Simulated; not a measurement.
# Geometry relaxation, with input and output: Mg32O32H (charge +1) (part 2 of 2)

Mg32O32H (defect cell, 65 atoms in the cell, total charge +1); DFT, PBEsol, PAW, plane waves; cutoff 420 eV, 1×1×1 k-mesh, Fermi–Dirac smearing of 0.01 eV.

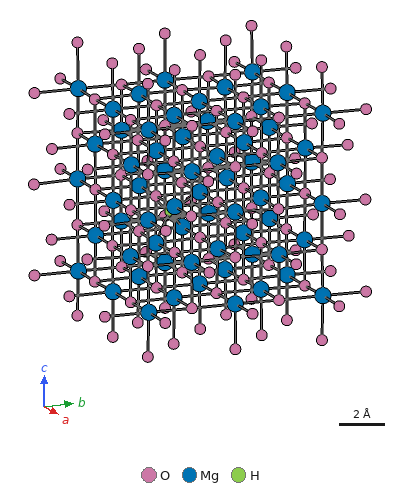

**Figure 1.** The starting structure (ball-and-stick view of the cell of the calculation, seen slightly off an axis; bonded neighbours outside the cell are drawn too).

```
SCF converged after 6 iterations
Free energy (F): -79252.258302 eV
Harris-Foulkes:  -79252.258302 eV  (|F-HF|=1.40e-9)
Internal energy: -79252.258302 eV  (E = F + TS)
E sigma→0 (E₀):  -79252.258302 eV
Fermi energy:    10.676937 eV
--- Per-component energies (eV) ---
  E_band       = -9351.075848
  E_kinetic    = 8163.433148
  E_local      = -51291.192467  (includes V_loc(G=0)·N_el)
  E_nonlocal   = 4600.154002
  E_hartree    = 17711.729918
  E_xc         = -3325.848044
  E_vxc        = -4285.364735  (∫ρ·V_xc dr)
  E_paw        = -13859.142915  (= ΣΔE_a)
  E_vpaw       = -1961.646559  (= ΣTr[D̂ρ^β])
  E_aug_tail   = 0.079015  (compensation charges beyond the density's cutoff)
  E_ewald      = -41254.483764
  E_core_change = 3.012806  (= ΣΔE_core)
  E_smearing   = -0.000000  (= −TS)
  E_closure    = 0.000000  (closes the sum)
  E_deformation_potential = 18.373305  (in the stress; not in F)
  Σ components = -79252.258302   (vs F -79252.258302, Δ=0.00e0)
--- Forces (eV/Å), atoms counted from 1 ---
  atom   1  O     -0.00230590    -0.00055106    -0.00055822
  atom   2  O     -0.00144840    -0.00065581     0.00096039
  atom   3  O     -0.00136907     0.00076291    -0.00146680
  atom   4  O     -0.00793839     0.00343845     0.00317664
  atom   5  O      0.00158814    -0.00098503    -0.00103019
  atom   6  O      0.00079868    -0.00021935     0.00198078
  atom   7  O      0.00113876     0.00216462    -0.00071582
  atom   8  O      0.00000848     0.00092088     0.00116194
  atom   9  O      0.00210880    -0.00010119    -0.00190616
  atom  10  O     -0.00053521    -0.00089371     0.00223628
  atom  11  O      0.00063314    -0.00075162    -0.00079923
  atom  12  O      0.00026774    -0.00013830     0.00075306
  atom  13  O     -0.00222879     0.00141469     0.00143145
  atom  14  O     -0.00009391    -0.00235764    -0.00178670
  atom  15  O     -0.00001973    -0.00173224    -0.00190542
  atom  16  O      0.00076881    -0.00014242     0.00262516
  atom  17  O      0.00213178    -0.00125736    -0.00019392
  atom  18  O      0.00068817    -0.00092897    -0.00053374
  atom  19  O     -0.00006652     0.00159204    -0.00008186
  atom  20  O      0.00114852     0.00010116    -0.00087872
  atom  21  O     -0.00177294     0.00179593     0.00125934
  atom  22  O      0.00004605    -0.00177145    -0.00168168
  atom  23  O     -0.00088700    -0.00177637    -0.00063285
  atom  24  O     -0.00056721     0.00207287    -0.00078847
  atom  25  O      0.00155334    -0.00044604     0.00024392
  atom  26  O     -0.00291989    -0.00036346     0.00107518
  atom  27  O     -0.00238713     0.00124616    -0.00099616
  atom  28  O     -0.00067416    -0.00087761    -0.00069567
  atom  29  O     -0.00055326     0.00125334     0.00155397
  atom  30  O      0.00235470    -0.00035108    -0.00219970
  atom  31  O      0.00187213    -0.00248475    -0.00044229
  atom  32  O      0.00087425    -0.00043331    -0.00037302
  atom  33  Mg    -0.00076534     0.00184654     0.00137968
  atom  34  Mg    -0.00006662     0.00195694    -0.00104593
  atom  35  Mg    -0.00091615    -0.00125263     0.00214587
  atom  36  Mg    -0.00061359     0.00101507     0.00063276
  atom  37  Mg     0.00107689     0.00132759     0.00109384
  atom  38  Mg     0.00011558     0.00157628    -0.00203397
  atom  39  Mg     0.00043327    -0.00209707     0.00059959
  atom  40  Mg     0.00847951     0.00079968     0.00133816
  atom  41  Mg     0.00253730    -0.00031351    -0.00062717
  atom  42  Mg     0.00322880    -0.00312104     0.00064287
  atom  43  Mg     0.00188810     0.00017147     0.00299249
  atom  44  Mg     0.00165228     0.00098353    -0.00156824
  atom  45  Mg    -0.00176564    -0.00068566     0.00128338
  atom  46  Mg    -0.00148640    -0.00020099    -0.00200075
  atom  47  Mg    -0.00214983     0.00031244     0.00169106
  atom  48  Mg    -0.00280902     0.00009669    -0.00104028
  atom  49  Mg     0.00282935    -0.00010213     0.00025294
  atom  50  Mg     0.00181461     0.00309656    -0.00035576
  atom  51  Mg     0.00233845     0.00053221    -0.00453389
  atom  52  Mg     0.00154218    -0.00092632     0.00089497
  atom  53  Mg    -0.00185477     0.00138213    -0.00090287
  atom  54  Mg    -0.00219156     0.00193998     0.00052318
  atom  55  Mg    -0.00141672    -0.00222493     0.00005843
  atom  56  Mg    -0.00293223    -0.00105135     0.00028836
  atom  57  Mg    -0.00421659    -0.00117333    -0.00128820
  atom  58  Mg    -0.00064880    -0.00110947     0.00092102
  atom  59  Mg    -0.00027264     0.00076488    -0.00006325
  atom  60  Mg    -0.00146594     0.00136183     0.00096214
  atom  61  Mg     0.00408297    -0.00241042    -0.00208428
  atom  62  Mg     0.00053728    -0.00018165     0.00177129
  atom  63  Mg    -0.00034182     0.00158220     0.00109327
  atom  64  Mg     0.00084113     0.00017268    -0.00003963
  atom  65  H      0.00029645    -0.00160357    -0.00177109
  max |Σ_I F_I| component: 8.92e-6 eV/Å
--- Charged-cell corrections in eV (Makov–Payne, q = +1.000 e, ε = 9.800) ---
  F (periodic)     = -79252.258302  (uncorrected; the corrections below are reported, never added to it)
  E_corr1          = +0.247306  (monopole, q²α_M/2εL)
  F Makov-Payne    = -79252.010996  (F + E_corr1; no measured alignment; for a localised charge, not one spread in a band: unchecked)
--- Band table (eV) ---
  k-point 0: bands = ["-64.0544", "-64.0539", "-64.0485", "-63.9330", "-63.9315", "-63.9309", "-63.8084", "-63.8069", "-63.8055", "-63.8045", ... 111 levels left out ..., "-30.6254", "-30.6250", "-30.6240", "-30.6234", "-30.6219", "-30.6172", "-30.6145", "-11.5790", "-8.9255", "-8.5980", "-8.5923", "-8.4762", "-8.2668", "-8.2636", "-8.1917", "-8.0429", "-8.0410", "-8.0314", "-7.9421", "-7.8896", "-7.8764", "-7.8222", "-7.8026", "-7.7935", "-7.7890", "-7.7489", "-7.7368", "-7.7315", "-7.6459",
      "-7.6412", "-7.6330", "-7.6190", "-7.6091", "-7.5466", "-7.5443", "-7.5351", "-7.5259", "-7.5153", "-7.5153", "0.5269", "3.3709", "3.4450", "3.7136", "3.7697", "3.9021", "4.0134", "4.1584", "4.1791", "4.1896", "4.2306", "4.2426", "4.2634", "4.3045", "4.3338", "4.3400", "4.4148", "4.4374", "4.4624", "4.5083", "4.5262", "4.5265", "4.6141", "4.6288", "4.6347", "4.7731", "4.8031", "4.8058", "5.1226", "5.3092",
      "5.3721", "5.5355", "5.5480", "5.5640", "5.5855", "5.6092", "5.6388", "5.7180", "5.7253", "5.7326", "5.9582", "6.0550", "6.1402", "6.2600", "6.2965", "6.3017", "6.3036", "6.3125", "6.3293", "6.4431", "6.5064", "6.5458", "6.6358", "6.6379", "6.6618", "6.7060", "6.7199", "6.7356", "6.7933", "6.7961", "6.8171", "6.8259", "6.8744", "6.9074", "6.9602", "6.9970", "7.0044", "7.0264", "7.0274", "7.0644",
      "7.0703", "7.0758", "7.0859", "7.1213", "7.1294", "7.1474", "7.1582", "7.1865", "7.2098", "7.2149", "7.2553", "7.2652", "7.3060", "7.4585", "7.4711", "7.5157", "7.5236", "7.5298", "7.5466", "7.5502", "7.5648", "7.6200", "7.6247", "7.6324", "7.9104", "7.9266", "13.4254", "14.6393", "15.1481", "15.1496", "15.4459", "15.8194", "15.9431", "15.9576", "16.1664", "16.4251", "16.4733", "16.7419", "17.0311", "17.0389",
      "17.1495", "17.3226", "17.3369", "17.3544", "17.3739", "17.3835", "17.4111", "17.4859", "17.4893", "17.7048", "17.7807", "17.8138", "18.0550", "18.2302", "18.2741", "18.3898", "18.4115", "18.4144", "18.4556", "18.4819", "18.4900", "18.5039", "18.5571", "18.5652", "19.0711", "19.3880", "19.4220", "19.4477", "19.5069", "19.5321", "19.5371", "19.5599", "19.5961", "19.6013", "19.6309", "19.6632", "19.8039", "19.9054", "19.9129", "19.9428",
      "20.0210", "20.0224", "20.0535", "20.0829", "20.0979", "20.1475", "20.1664", "20.2449", "20.2653", "20.2859", "20.3541"]
--- Relaxed structure (11 steps of the walk, 10 accepted, 0 SCFs on fresh bases) ---
  F+E_penalty+E_count = -79252.25830196 eV   max|allowed force component| = 8.480e-3 eV/Å
  atoms:
    - { symbol: O, position: [0.251315262755804, 0.999706276416902, 0.9997577979720403] }
    - { symbol: O, position: [0.2513226419887735, 0.9948047707882367, 0.4993738545689357] }
    - { symbol: O, position: [0.25132798708043186, 0.4993270054067909, -0.005123620232891778] }
    - { symbol: O, position: [0.2528810699175317, 0.49801823216463204, 0.49806972151317763] }
    - { symbol: O, position: [0.751042317463896, -0.00034875910149865375, 0.9996965019866018] }
    - { symbol: O, position: [0.7510115295145432, -0.00032859989496912155, 0.49940207514613266] }
    - { symbol: O, position: [0.7510163612142203, 0.4993564336688902, -0.00027934950292718896] }
    - { symbol: O, position: [0.7557404946729083, 0.4993372363569746, 0.49937753368333077] }
    - { symbol: O, position: [0.0016596730409146991, 0.24971985622016987, 0.9996791880100788] }
    - { symbol: O, position: [1.0020704233307336, 0.24840993555630955, 0.4998198082273497] }
    - { symbol: O, position: [1.0019253680186346, 0.748763316264904, 0.9985054875153623] }
    - { symbol: O, position: [0.004276300136154321, 0.7463739577374228, 0.49846980955246384] }
    - { symbol: O, position: [0.5001678954467669, 0.25049831237968995, 1.000304833399063] }
    - { symbol: O, position: [0.49593294176184666, 0.2547179587870874, 0.5001171421151139] }
    - { symbol: O, position: [0.5009776077594957, 0.7490657219744726, 0.9996402206396194] }
    - { symbol: O, position: [0.5022696859913991, 0.7486523574091571, 0.4998088914671115] }
    - { symbol: O, position: [1.001658659853578, 0.9996242193483951, 0.2497699140325837] }
    - { symbol: O, position: [1.0019228732602241, 0.9984623368158004, 0.7488049435333557] }
    - { symbol: O, position: [0.0020708098412761705, 0.49977957243180304, 0.24844988833799686] }
    - { symbol: O, position: [1.0042682085771484, 0.4984270654087427, 0.7464363762437867] }
    - { symbol: O, position: [0.5001631816295612, 1.000256075862806, 0.25054793126211655] }
    - { symbol: O, position: [0.5009731860993717, 0.999594709246182, 0.749104315057073] }
    - { symbol: O, position: [0.4959663731815159, 0.5000797446033608, 0.2547263502078779] }
    - { symbol: O, position: [0.5022835314597345, 0.49977463434376784, 0.7487071069989613] }
    - { symbol: O, position: [0.2507169261527277, 0.25494236330909037, 0.25498840449114707] }
    - { symbol: O, position: [0.2509028066675571, 0.24836504414580984, 0.7487060485424215] }
    - { symbol: O, position: [0.2509020932400335, 0.7486532239878808, 0.2484190581437572] }
    - { symbol: O, position: [0.25224608793122283, 0.7463770177101916, 0.7464304199037725] }
    - { symbol: O, position: [0.7504624977189944, 0.2505061389674795, 0.2505523705653163] }
    - { symbol: O, position: [0.7510757798738041, 0.24971079142933736, 0.7491092241201747] }
    - { symbol: O, position: [0.7510856522192426, 0.749073469004919, 0.24975526168378748] }
    - { symbol: O, position: [0.7522186776482997, 0.7487586942630947, 0.7488005966844896] }
    - { symbol: Mg, position: [0.0003850434824745424, -0.0007838952559362318, 0.9992663057601157] }
    - { symbol: Mg, position: [0.9988476292130826, -0.003386585085276424, 0.49927270547067437] }
    - { symbol: Mg, position: [0.9988644680554195, 0.4992278296038415, 0.9966709512246849] }
    - { symbol: Mg, position: [0.9957716955861512, 0.49758498027259473, 0.4976351402118057] }
    - { symbol: Mg, position: [0.5019605748628376, -1.731042295160184e-6, 1.0000429391397485] }
    - { symbol: Mg, position: [0.5031178071893726, -0.001314710853423814, 0.4996544305439623] }
    - { symbol: Mg, position: [0.5031219145804741, 0.4996107037483463, 0.9987508449672677] }
    - { symbol: Mg, position: [0.5223455970326832, 0.5060122892331784, 0.5060379766671429] }
    - { symbol: Mg, position: [0.25108910777328114, 0.24760510729656607, -0.0012738293862787538] }
    - { symbol: Mg, position: [0.24458843027828758, 0.22793624814808477, 0.5061943181271843] }
    - { symbol: Mg, position: [0.2514514553652967, 0.7517988507960031, 0.9966846765269187] }
    - { symbol: Mg, position: [0.25309382482844034, 0.7548814945788256, 0.4976440839653654] }
    - { symbol: Mg, position: [0.7506957238059407, 0.24874294377566533, 1.000045167924335] }
    - { symbol: Mg, position: [0.7519527271196452, 0.24760330906456074, 0.4996493006351797] }
    - { symbol: Mg, position: [0.751475597460229, 0.7502898786023737, -0.0007440331890447468] }
    - { symbol: Mg, position: [0.7539975042057256, 0.7517580708315781, 0.4992795353358819] }
    - { symbol: Mg, position: [0.25108461208963595, -0.0013403256859804535, 0.24764533290870794] }
    - { symbol: Mg, position: [0.2514499633343273, -0.0033712729232512942, 0.7518614628224449] }
    - { symbol: Mg, position: [0.2446159817827471, 0.5061454812489093, 0.22803352846802735] }
    - { symbol: Mg, position: [0.25309817404403123, 0.49758848738635625, 0.7549384388286238] }
    - { symbol: Mg, position: [0.7506968117688354, 1.0000007412488279, 0.2487895959719093] }
    - { symbol: Mg, position: [0.7514717386649512, -0.0007880869890602935, 0.750332652478257] }
    - { symbol: Mg, position: [0.7519596649675422, 0.4996083699282156, 0.24763945652124184] }
    - { symbol: Mg, position: [0.7539956625997051, 0.4992361245606539, 0.7518070837043207] }
    - { symbol: Mg, position: [0.0007035026055209405, 0.24922791728426724, 0.24927256281044494] }
    - { symbol: Mg, position: [0.0003026664948846937, 0.24816884874907205, 0.7504184520916598] }
    - { symbol: Mg, position: [0.00030288744839681084, 0.7503667767904612, 0.24820313867021546] }
    - { symbol: Mg, position: [0.0019560409835218586, 0.7486933316103712, 0.748745327979362] }
    - { symbol: Mg, position: [0.5002337814736755, 0.25048843709095636, 0.2505296622229399] }
    - { symbol: Mg, position: [0.5014924618797325, 0.2491984230249478, 0.7500404648044872] }
    - { symbol: Mg, position: [0.5015070902865997, 0.7500003175087726, 0.24922269060321872] }
    - { symbol: Mg, position: [0.502543891477062, 0.7503666072099877, 0.7504171737627523] }
    - { symbol: H, position: [0.3199660618111438, 0.4296959252279741, 0.42983035555726407] }
--- Löwdin populations: 65 sites ---
  site symbol       q [e]
     0      O      7.3708
     1      O      7.3772
     2      O      7.3772
     3      O      7.0358
     4      O      7.3706
     5      O      7.3712
     6      O      7.3712
     7      O      7.3771
     8      O      7.3692
     9      O      7.3713
    10      O      7.3693
    11      O      7.3708
    12      O      7.3692
    13      O      7.3492
    14      O      7.3693
    15      O      7.3713
    16      O      7.3692
    17      O      7.3693
    18      O      7.3713
    19      O      7.3708
    20      O      7.3692
    21      O      7.3693
    22      O      7.3493
    23      O      7.3713
    24      O      7.3477
    25      O      7.3713
    26      O      7.3713
    27      O      7.3704
    28      O      7.3692
    29      O      7.3691
    30      O      7.3691
    31      O      7.3693
    32     Mg      8.4714
    33     Mg      8.4716
    34     Mg      8.4716
    35     Mg      8.4623
    36     Mg      8.4715
    37     Mg      8.4713
    38     Mg      8.4713
    39     Mg      8.4569
    40     Mg      8.4714
    41     Mg      8.4567
    42     Mg      8.4718
    43     Mg      8.4622
    44     Mg      8.4715
    45     Mg      8.4713
    46     Mg      8.4715
    47     Mg      8.4716
    48     Mg      8.4714
    49     Mg      8.4718
    50     Mg      8.4567
    51     Mg      8.4622
    52     Mg      8.4715
    53     Mg      8.4715
    54     Mg      8.4713
    55     Mg      8.4716
    56     Mg      8.4714
    57     Mg      8.4715
    58     Mg      8.4715
    59     Mg      8.4716
    60     Mg      8.4712
    61     Mg      8.4713
    62     Mg      8.4713
    63     Mg      8.4715
    64      H      0.7402
  spilling = 0.009330 (of n_electrons = 512.000000)
```

Results in brief

```json
{"quantity": "outcome", "value": "converged"}
{"quantity": "electrons treated", "value": "512"}
{"quantity": "free energy", "value": "−79252.2583 eV"}
{"quantity": "Fermi energy", "value": "10.677 eV"}
{"quantity": "largest force (length of the vector) at the end", "value": "0.009 eV/Å"}
{"quantity": "hardware", "value": "7 CPU threads, shared host"}
{"quantity": "wall time", "value": "65 s (CPU time 6.5 min)"}
{"quantity": "peak memory", "value": "1.5 GiB"}
```

Notes

The k-point mesh may be coarse for a cell of this size, so the results may not be converged.
